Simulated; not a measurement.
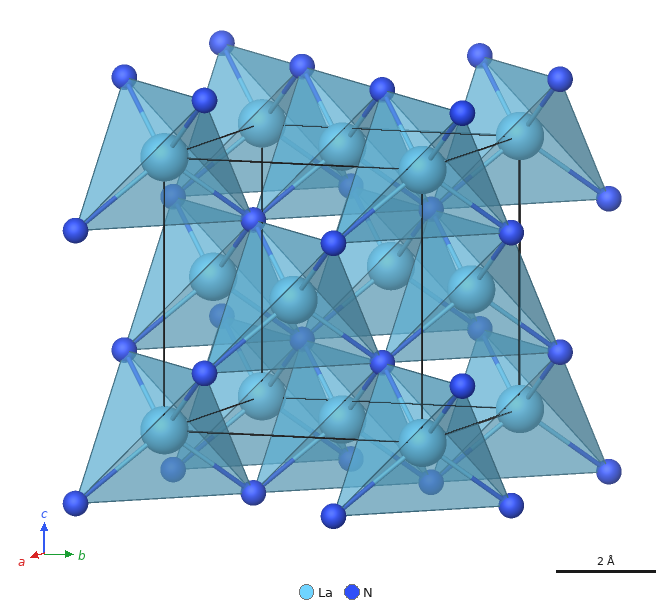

Structure drawing (polyhedral), viewed slightly off an axis. Thin lines show the drawn cell (a repeat of the simulation cell), with boundary atoms drawn in all their periodic places. Some atoms of the next cells are drawn as well.

LaN, a = 5.605 Å, b = 5.605 Å, c = 5.605 Å, α = 90.00°, β = 90.00°, γ = 90.31°. Strictly the space group is Imm2 (No. 44, within 0.01 Å). It is a distorted form of a face-centred cubic structure, space group F-43m (No. 216) within 0.25 Å: zinc blende (sphalerite type). The initial geometry was a structure type filled with these elements by a generator (whether the compound takes this form wasn't checked). The cell was then strained or its atoms displaced on purpose. It went into a calculation with the program.

This one geometry was computed with an electronic-structure code (DFT, plane waves, PAW) at three levels of theory: r2SCAN, PBE and HSE06. It was relaxed with r2SCAN and then strained.

### How does the band gap change with the level of theory?

PBE: a gap of 1.17 eV, indirect; r2SCAN: a gap of 1.51 eV, indirect; HSE06: a gap of 2.17 eV, indirect.

### Collect the results in a table.

| level | cutoff (eV) | k-mesh of the run's cell | gap (eV) | pressure (GPa) |
| --- | --- | --- | --- | --- |
| r2SCAN | 500 | 8×8×8 | 1.51 | 0.0 |
| PBE | 420 | 8×8×8 | 1.17 | 0.4 |
| HSE06 | 420 | 6×6×6 | 2.17 | -0.6 |

Gaps are taken on the k-mesh or band path of each run.

Wall-clock times with 2 atoms in the input: PBE single point, 1.7 s; r2SCAN single point, 4.1 s; HSE06 single point, 46 s. They ran on 4 threads (processor not recorded). Each time covers all that its run computed. The program was a development build.
